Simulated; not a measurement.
# Single-point calculation, with input and output: In$_{3}$Ga$_{5}$N$_{8}$

The run: single-point calculation of In$_{3}$Ga$_{5}$N$_{8}$ (Cm, 16 atoms in the cell). Method and program: DFT HSE06, scalar-relativistic, plane waves, PAW, no spin polarisation (unnamed code).

The structure was built on a prototype by a generator; it need not be a known phase. Figures and captions count atoms from 1; the log counts them from 0 in places.

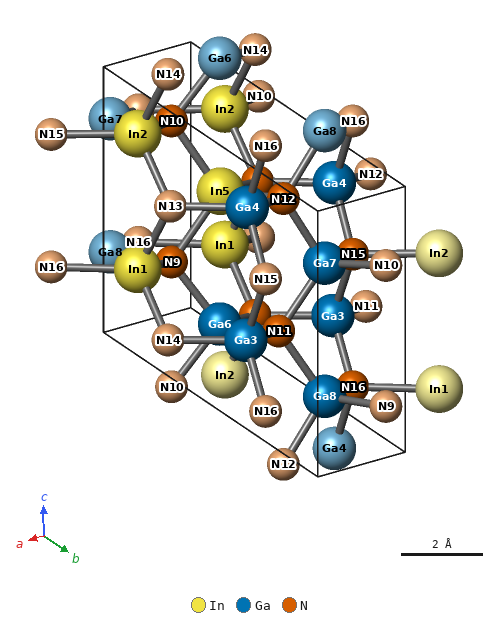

Fig. 1: The structure as given in the input (ball-and-stick view of the cell of the calculation, seen slightly off an axis; neighbours outside the cell are drawn fainter; atoms are numbered from 1 in the order of the input).

Input file:
```yaml
crystal:
  lattice:
    - [-0.0051954492, -0.002999594, -5.3632241054]
    - [3.3471450019, 5.7515020957, 0.0063985462]
    - [3.3073744239, -5.7285405418, 0.0]
  atoms:
    - { symbol: In, position: [0.0012424251, 0.160169725, 0.3248532857] }
    - { symbol: In, position: [0.0012424251, 0.160169725, 0.8353164393] }
    - { symbol: Ga, position: [0.0047463432, 0.6654079517, 0.3327039758] }
    - { symbol: Ga, position: [0.0019078238, 0.6712474917, 0.8356237458] }
    - { symbol: In, position: [0.5014768896, 0.3425924847, 0.6712962424] }
    - { symbol: Ga, position: [0.4999866286, 0.3387029891, 0.1693514945] }
    - { symbol: Ga, position: [0.5021334005, 0.8290335085, 0.6650577597] }
    - { symbol: Ga, position: [0.5021334005, 0.8290335085, 0.1639757488] }
    - { symbol: "N", position: [0.6011839474, 0.1551440694, 0.3123587104] }
    - { symbol: "N", position: [0.6011839474, 0.1551440694, 0.8427853591] }
    - { symbol: "N", position: [0.6318286096, 0.6678670353, 0.3339335176] }
    - { symbol: "N", position: [0.6365574175, 0.6914316029, 0.8457158014] }
    - { symbol: "N", position: [0.1041674787, 0.3546644189, 0.6773322094] }
    - { symbol: "N", position: [0.1400999182, 0.3574533144, 0.1787266572] }
    - { symbol: "N", position: [0.1350546724, 0.8109690528, 0.6547415617] }
    - { symbol: "N", position: [0.1350546724, 0.8109690528, 0.1562274911] }
basis:
  ecutwfc: 420
kpoints:
  mp_grid: { grid: [4, 2, 2] }
  band_path: { path: [[0.0, 0.0, 0.0], [0.05, 0.0, 0.0]], npoints: 1 }
hamiltonian:
  xc: hse06
scf:
  occupations: { method: fixed }
  n_extra_bands: 11
output:
  eigenvalues: true
```

Run on 4 threads of AMD EPYC (Zen 3), 189 GiB of memory available, shared host.

Launch command:
```bash
dft run input.yaml --threads 4 --pin off --max-ram 10240MiB --backend cpu --events-out ev --progress --plain --runs-dir out
```

What the program printed:
```
scf.n_extra_bands = 11 over 72 filled bands (N_el = 144.0): the run solves 83 bands
Engine: dft, x86_64-unknown-linux-gnu
Pseudopotentials: kind: paw
Pseudopotential: In, paw, valence charge 13, recommended cutoff 420 eV (normal), In.paw
Pseudopotential: Ga, paw, valence charge 13, recommended cutoff 420 eV (normal), Ga.paw
Pseudopotential: N, paw, valence charge 5, recommended cutoff 420 eV (normal), N.paw
Functional definition: HSE06
  parameter a = 0.25
  parameter omega = 0.11/bohr
  exchange = pbe_x - a*pbe_x_sr(omega) + a*exact_x_sr(omega)
  correlation = pbe_c
davidson cushion auto → on  (no smearing: the cushion is to keep the highest requested band from converging to the state above it; pin scf.eigensolver.cushion to override)
Crystal: 16 atoms, lattice volume = 204.857 Å³
Basis set: ecut = 420 eV, 3963 PW (Γ)
Bands: 83, of which v1, the nominal top of the filled ones, is band 72 counted from 1 (71 counted from 0)
Symmetry: 2 space group operations
Space group: Cm (ITA 8), of the structure as read, at distance tolerance 5.9e-5 Å
k-points: 9 of 16 (time reversal used)
Non-local potential: In, projectors of the file, l = 0: 2, l = 1: 2, l = 2: 2, l = 3: 2
Non-local potential: Ga, projectors of the file, l = 0: 2, l = 1: 2, l = 2: 3, l = 3: 1
Non-local potential: N, projectors of the file, l = 0: 2, l = 1: 2, l = 2: 1
PAW form: soft (Blöchl's): semilocal exchange-correlation on the pseudo side does not see the compensation charge
PAW frozen core: In, regenerated for the run's functional, and the local potential with it (the file was generated under x = pbe(κ = 0.804, μ = 0.2195149727645171), c = pbe(β = 0.06672455060314922))
PAW frozen core: Ga, regenerated for the run's functional, and the local potential with it (the file was generated under x = pbe(κ = 0.804, μ = 0.2195149727645171), c = pbe(β = 0.06672455060314922))
PAW frozen core: N, regenerated for the run's functional, and the local potential with it (the file was generated under x = pbe(κ = 0.804, μ = 0.2195149727645171), c = pbe(β = 0.06672455060314922))
PAW one-centre angular grid: In, 590 points (default); XC on 64 Gauss nodes
PAW one-centre angular grid: Ga, 590 points (default); XC on 64 Gauss nodes
PAW one-centre angular grid: N, 110 points (default); XC on 64 Gauss nodes
Initial density: superposition of atomic densities (neutral atoms: chi_scale 0, normalization atom), corrected by the library's trained network
Initial wavefunctions: pseudopotential atomic-orbital guess
Functional: x = pbe(κ = 0.804, μ = 0.2195149727645171), c = pbe(β = 0.06672455060314922), warm-up for x = pbe(κ = 0.804, μ = 0.2195149727645171) + 0.25 (exact − pbe) at short range (hse, ω = 0.20786987370883472 Å⁻¹), c = pbe(β = 0.06672455060314922); HSE06 as pw.x's `hse` composes it (authors' and Libxc's form: `xc: wpbeh`)
SCF iter   1: F=—  HF=-38783.371527 eV  |F-HF|=—  |Δ(HF+E_count)|=         —  Δρ=1.97e-3  dr2=4.78e-3  ethr=1.77e-3  ⟨swp⟩=8.6  Hψ=3517  notcnv=0
preconditioner: auto → none  [insulator: Δε(μ)=0.761 eV  Ē_g=15.108 eV  n_scr=58 (ndim 8)  ℏωp=31.1 eV  f_vac=0.010]
SCF iter   2: F=—  HF=-38783.377932 eV  |F-HF|=—  |Δ(HF+E_count)|=   6.40e-3  Δρ=1.35e-3  dr2=3.43e-3  ethr=3.32e-6  ⟨swp⟩=5.9  Hψ=2974  notcnv=0
SCF iter   3: F=—  HF=-38783.377618 eV  |F-HF|=—  |Δ(HF+E_count)|=   3.14e-4  Δρ=6.78e-4  dr2=7.31e-4  ethr=2.38e-6  ⟨swp⟩=3.9  Hψ=1869  notcnv=0
SCF iter   4: F=—  HF=-38783.377734 eV  |F-HF|=—  |Δ(HF+E_count)|=   1.16e-4  Δρ=2.60e-4  dr2=8.53e-5  ethr=5.07e-7  ⟨swp⟩=3.0  Hψ=1785  notcnv=0
SCF iter   5: F=-38783.377788 eV  HF=-38783.377782 eV  |F-HF|=5.60e-6  |Δ(HF+E_count)|=   4.83e-5  Δρ=8.61e-5  dr2=8.58e-6  ethr=5.93e-8  ⟨swp⟩=3.7  Hψ=1984  notcnv=0
SCF 1 stopped early in 5 iterations: F = -38783.377788 eV  dr2 = 8.58e-6
  greatest PAW one-centre occupation: 0.995 electrons in one spin orbital (limit 2), on the Ga atom at site 2 (counted from 0), in its partial waves of l = 2
Initial density: handed on by an earlier stage of this run
Initial wavefunctions: those handed on with the density
Functional: x = pbe(κ = 0.804, μ = 0.2195149727645171) + 0.25 (exact − pbe) at short range (hse, ω = 0.20786987370883472 Å⁻¹), c = pbe(β = 0.06672455060314922); HSE06 as pw.x's `hse` composes it (authors' and Libxc's form: `xc: wpbeh`)
Exchange kernel: α = 0.2500, screened, ω = 0.2079 Å⁻¹, Wigner–Seitz truncation, v(0) = 1011.2913 eV·Å³, q-mesh 4×2×2, nearest image of the exchange supercell L = 13.23 Å, pair-density grid 27×32×32, without the augmentation charges, whose exchange is taken in its separable form by FFT convolution over the k-point mesh (sized by the pseudopotential files, 36×40×40 at the most), smooth part of the exact exchange by density-matrix convolution
Frozen-core exchange: fock
SCF iter   1: F=—  HF=-38797.346218 eV  |F-HF|=—  |Δ(HF+E_count)|=         —  Δρ=1.44e-2  dr2=1.84e-1  ethr=5.96e-8  ⟨swp⟩=11.0  Hψ=5645  notcnv=0
preconditioner: auto → none  [insulator: Δε(μ)=1.854 eV  Ē_g=17.856 eV  n_scr=58 (ndim 8)  ℏωp=31.1 eV  f_vac=0.011]
SCF iter   2: F=—  HF=-38797.264744 eV  |F-HF|=—  |Δ(HF+E_count)|=   8.15e-2  Δρ=3.94e-3  dr2=2.33e-2  ethr=5.96e-8  ⟨swp⟩=7.1  Hψ=4035  notcnv=0
SCF iter   3: F=—  HF=-38797.330046 eV  |F-HF|=—  |Δ(HF+E_count)|=   6.53e-2  Δρ=3.68e-3  dr2=1.22e-2  ethr=5.96e-8  ⟨swp⟩=7.2  Hψ=3907  notcnv=0
SCF iter   4: F=—  HF=-38797.327685 eV  |F-HF|=—  |Δ(HF+E_count)|=   2.36e-3  Δρ=1.25e-3  dr2=1.88e-3  ethr=5.96e-8  ⟨swp⟩=5.0  Hψ=3181  notcnv=0
SCF iter   5: F=—  HF=-38797.327610 eV  |F-HF|=—  |Δ(HF+E_count)|=   7.50e-5  Δρ=4.29e-4  dr2=5.56e-4  ethr=5.96e-8  ⟨swp⟩=4.9  Hψ=2917  notcnv=0
SCF iter   6: F=—  HF=-38797.328810 eV  |F-HF|=—  |Δ(HF+E_count)|=   1.20e-3  Δρ=3.05e-4  dr2=1.17e-4  ethr=5.96e-8  ⟨swp⟩=5.7  Hψ=3087  notcnv=0  defer=2
iter 7 solved again at ethr=3.13e-9 eV; its pass at ethr=5.96e-8 eV (dr2=4.51e-6 eV) is discarded
SCF iter   7: F=-38797.328762 eV  HF=-38797.328766 eV  |F-HF|=3.39e-6  |Δ(HF+E_count)|=   4.46e-5  Δρ=4.99e-5  dr2=1.28e-5  ethr=3.13e-9  ⟨swp⟩=3.0  Hψ=3897  notcnv=0
SCF 2 stopped early in 7 iterations: F = -38797.328762 eV  dr2 = 1.28e-5
  greatest PAW one-centre occupation: 0.996 electrons in one spin orbital (limit 2), on the Ga atom at site 2 (counted from 0), in its partial waves of l = 2
hybrid outer 1: dexx = +7.583e-2 eV, tail = 2.11e-4 eV
Exchange kernel: α = 0.2500, screened, ω = 0.2079 Å⁻¹, Wigner–Seitz truncation, v(0) = 1011.2913 eV·Å³, q-mesh 4×2×2, nearest image of the exchange supercell L = 13.23 Å, pair-density grid 27×32×32, without the augmentation charges, whose exchange is taken in its separable form by FFT convolution over the k-point mesh (sized by the pseudopotential files, 36×40×40 at the most), smooth part of the exact exchange by density-matrix convolution
Frozen-core exchange: fock
SCF iter   1: F=—  HF=-38797.326244 eV  |F-HF|=—  |Δ(HF+E_count)|=         —  Δρ=1.07e-4  dr2=2.80e-5  ethr=7.33e-7  ⟨swp⟩=4.3  Hψ=1849  notcnv=0
preconditioner: auto → none  [insulator: Δε(μ)=1.899 eV  Ē_g=17.736 eV  n_scr=58 (ndim 8)  ℏωp=31.1 eV  f_vac=0.013]
iter 2 solved again at ethr=3.15e-10 eV; its pass at ethr=1.84e-8 eV (dr2=4.54e-7 eV) is discarded
SCF iter   2: F=—  HF=-38797.326241 eV  |F-HF|=—  |Δ(HF+E_count)|=   3.34e-6  Δρ=1.66e-5  dr2=9.99e-7  ethr=3.15e-10  ⟨swp⟩=3.2  Hψ=4333  notcnv=0
SCF iter   3: F=—  HF=-38797.326246 eV  |F-HF|=—  |Δ(HF+E_count)|=   4.89e-6  Δρ=2.09e-5  dr2=9.04e-7  ethr=3.15e-10  ⟨swp⟩=6.2  Hψ=2701  notcnv=0
SCF iter   4: F=-38797.326245 eV  HF=-38797.326245 eV  |F-HF|=8.00e-9  |Δ(HF+E_count)|=   2.23e-7  Δρ=5.06e-6  dr2=4.40e-8  ethr=3.15e-10  ⟨swp⟩=3.9  Hψ=2184  notcnv=0
SCF 3 converged in 4 iterations: F = -38797.326245 eV  dr2 = 4.40e-8
```

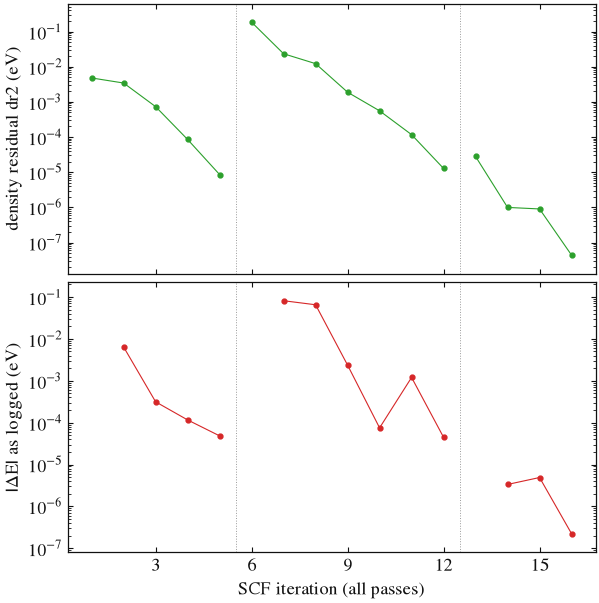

Fig. 2: Convergence of the self-consistent field: density residual dr2 and size of the energy change against the SCF iteration. The run starts with a semilocal functional; after that each stretch between dotted lines is one SCF of the hybrid functional between two exact rebuilds of the exchange operator by the outer loop. Early passes are stopped at a loose threshold. The passes take 5, 7 and 4 iterations.

```
hybrid outer 2: dexx = +4.500e-6 eV, tail = 1.89e-7 eV, Δε = 2.90e-3 eV (about 9.74e-5 eV left of the loop's levels)
NSCF: frozen V_eff on 2 k-points
hybrid SCF converged: 2 outer / 11 inner (+5 warm-up), last move |dexx| = 4.50e-6 eV, tail = 1.89e-7 eV
Stability not checked: this state was not tested for a lower state beside it, because the functional holds exact exchange (a hybrid, or Hartree-Fock), whose exchange loop this test does not read (fock_operator; see scf.lower_state_search)
Free energy (F): -38797.326245 eV
Frozen-core exchange: fock
Harris-Foulkes:  -38797.326245 eV  (|F-HF|=8.00e-9)
Internal energy: -38797.326245 eV  (E = F + TS)
E sigma→0 (E₀):  -38797.326245 eV
Fermi energy:    9.108073 eV
--- Per-component energies (eV) ---
  E_band       = -310.908142
  E_kinetic    = 2357.557846
  E_local      = -13672.987705  (includes V_loc(G=0)·N_el)
  E_nonlocal   = 3618.390875
  E_hartree    = 6047.681300
  E_xc         = -1172.936132
  E_vxc        = -953.540772  (∫ρ·V_xc dr)
  E_exx        = -447.633690  (= α·E_x^exact, valence–valence)
  E_paw        = -23332.313803  (= ΣΔE_a)
  E_vpaw       = -2860.420763  (= ΣTr[D̂ρ^β])
  E_aug_tail   = 0.000479  (compensation charges beyond the density's cutoff)
  E_ewald      = -12197.003158
  E_core_change = 1.917743  (= ΣΔE_core)
  E_smearing   = -0.000000  (= −TS)
  E_closure    = -0.000000  (closes the sum)
  Σ components = -38797.326245   (vs F -38797.326245, Δ=-7.28e-12)
--- Band table (eV; the first three rows and the last of 9) ---
  k-point 0: bands = ["-7.9737", "-7.8416", "-7.7927", "-7.7730", "-7.7501", "-7.7371", "-7.7331", "-7.6547", "-6.7550", "-6.7411", "-6.7292", "-6.7044", "-6.6807", "-6.6617", "-6.6472", "-6.6339", "-6.6242", "-6.6104", "-6.5764", "-6.5633", "-6.5599", "-6.5419", "-6.5104", "-6.5033", "-6.4749", "-6.4308", "-6.4069", "-6.1897", "-6.1874", "-6.1306", "-5.8445", "-5.7687", "-5.6164", "-5.5910", "-5.5771", "-5.4847", "-5.4667", "-5.4468", "-5.3950", "-5.3279", "-5.2670", "-4.5869", "-4.2976", "-4.2474", "-4.1304", "-3.5788", "-3.5717", "-3.3718", "1.9205", "2.2402", "2.5651", "2.6278", "3.5880", "3.7872", "3.9018", "4.6139", "4.9168", "4.9546", "6.0828", "6.1590", "6.2763", "6.8260", "6.9112", "6.9145", "7.7747", "7.8700", "8.0271", "8.1183", "8.1800", "8.9229", "8.9701", "9.1081", "11.0082", "13.6831", "14.6770", "14.9608", "14.9973", "15.0365", "15.1917", "15.4409", "16.0240", "16.1872", "16.2186"]
  k-point 1: bands = ["-7.8389", "-7.8242", "-7.7656", "-7.7548", "-7.7479", "-7.7403", "-7.6946", "-7.6496", "-6.7390", "-6.7185", "-6.6903", "-6.6817", "-6.6621", "-6.6425", "-6.6403", "-6.6230", "-6.6184", "-6.6063", "-6.5892", "-6.5603", "-6.5505", "-6.5147", "-6.4951", "-6.4904", "-6.4736", "-6.4499", "-6.4027", "-6.3159", "-6.1052", "-6.0841", "-5.9736", "-5.8053", "-5.5862", "-5.5769", "-5.5695", "-5.5235", "-5.4876", "-5.4505", "-5.3932", "-5.3510", "-5.3274", "-5.3067", "-4.5151", "-4.3974", "-3.9240", "-3.7922", "-3.3190", "-3.1153", "2.5208", "2.5881", "3.1615", "3.6717", "3.7674", "3.8421", "4.8369", "4.9179", "4.9532", "5.0473", "5.1183", "5.3157", "6.0395", "6.1018", "6.8245", "6.9589", "7.0254", "7.0736", "7.1330", "7.3179", "8.2589", "8.3175", "8.4745", "8.6144", "13.4920", "13.5118", "15.2087", "15.2782", "15.7738", "16.0782", "16.3579", "16.6125", "17.0794", "17.1415", "17.6027"]
  k-point 2: bands = ["-7.8574", "-7.8225", "-7.7694", "-7.7606", "-7.7361", "-7.7173", "-7.6972", "-7.6538", "-6.7459", "-6.7315", "-6.7240", "-6.6683", "-6.6488", "-6.6470", "-6.6285", "-6.6269", "-6.6113", "-6.6010", "-6.5698", "-6.5691", "-6.5515", "-6.5463", "-6.5090", "-6.4935", "-6.4719", "-6.4276", "-6.3910", "-6.2950", "-6.2005", "-6.0788", "-5.8256", "-5.7106", "-5.6170", "-5.6020", "-5.5603", "-5.5366", "-5.4959", "-5.4773", "-5.4410", "-5.3943", "-5.3504", "-5.2722", "-4.5809", "-4.4134", "-3.9995", "-3.4947", "-3.3788", "-3.1696", "2.3175", "2.8179", "3.3066", "3.3968", "3.7550", "4.0006", "4.8236", "4.9175", "4.9950", "5.0018", "5.1965", "5.2917", "5.9478", "6.2101", "6.6649", "6.9180", "6.9688", "7.1016", "7.1281", "7.4636", "8.2305", "8.2433", "8.3156", "8.8321", "13.4562", "13.6655", "15.3324", "15.4750", "15.7347", "15.9022", "16.0390", "16.6268", "16.9101", "17.1481", "17.5375"]
  k-point 8: bands = ["-7.7861", "-7.7772", "-7.7306", "-7.6922", "-7.6690", "-7.6677", "-7.6454", "-7.6175", "-6.7300", "-6.7142", "-6.7078", "-6.6978", "-6.6782", "-6.6647", "-6.6382", "-6.6267", "-6.6002", "-6.5810", "-6.5660", "-6.5622", "-6.5469", "-6.5293", "-6.5076", "-6.4760", "-6.4563", "-6.4354", "-6.3985", "-6.2387", "-6.1621", "-5.9719", "-5.8437", "-5.8204", "-5.6189", "-5.6085", "-5.5489", "-5.5453", "-5.4992", "-5.4213", "-5.3514", "-5.3061", "-5.1607", "-4.9455", "-4.8315", "-4.7384", "-4.3247", "-4.1313", "-3.8842", "-3.6171", "2.6847", "2.6997", "3.1298", "3.6613", "4.1040", "4.1251", "4.4079", "4.6278", "5.4550", "5.5992", "5.7368", "5.7874", "6.5579", "6.6040", "7.0059", "7.1010", "7.1212", "7.3490", "7.4492", "7.5740", "7.8282", "7.8580", "8.0086", "8.2668", "14.2987", "14.6628", "14.8868", "15.1114", "15.3303", "15.5679", "15.7625", "15.7817", "16.8821", "17.1860", "17.3705"]
```

Results in brief:

- outcome: converged
- space group (tolerance 0.01 Å): Cm (8)
- electrons treated: 144
- free energy: −38797.3262 eV
- Fermi energy: 9.108 eV
- gap on the k-point mesh: 1.90 eV
- gap on the band path: 1.90 eV
- wall time: 4 min (CPU time 13 min)
- peak memory: 2.8 GiB
